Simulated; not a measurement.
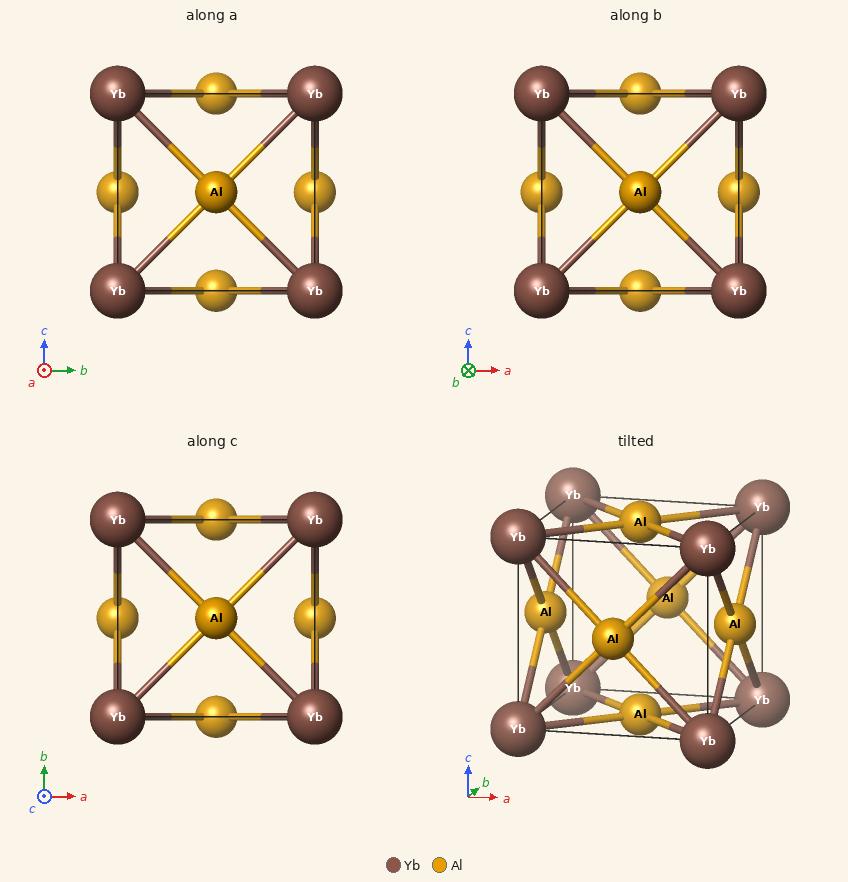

An orthographic ball-and-stick view of the structure, along the a axis, along the b axis, along the c axis and slightly off an axis. One conventional unit cell is outlined, and atoms on its boundary appear in each equivalent place.

Lattice parameters: a = 4.2460 Å, b = 4.2460 Å, c = 4.2460 Å, α = 90.000°, β = 90.000°, γ = 90.000°.

Record the structure as a CIF with its space group and independent sites.

```cif
data_structure
_symmetry_space_group_name_H-M 'P m -3 m'
_symmetry_Int_Tables_number 221
_cell_length_a 4.2460
_cell_length_b 4.2460
_cell_length_c 4.2460
_cell_angle_alpha 90.000
_cell_angle_beta 90.000
_cell_angle_gamma 90.000
_cell_volume 76.55
loop_
_atom_site_label
_atom_site_type_symbol
_atom_site_symmetry_multiplicity
_atom_site_Wyckoff_symbol
_atom_site_fract_x
_atom_site_fract_y
_atom_site_fract_z
_atom_site_occupancy
Yb1 Yb 1 a 0.0000 0.0000 0.0000 1
Al1 Al 3 c 0.0000 0.5000 0.5000 1
```

The structure was taken from a structure type filled with these elements by a generator (whether the compound takes this form wasn't checked). The cell was then set to another volume. A calculation with the program used it as input.

Cost: the PBEsol single point behind this (4 atoms in its input) took 2.5 s on 4 threads (processor not recorded). The program was a development build.
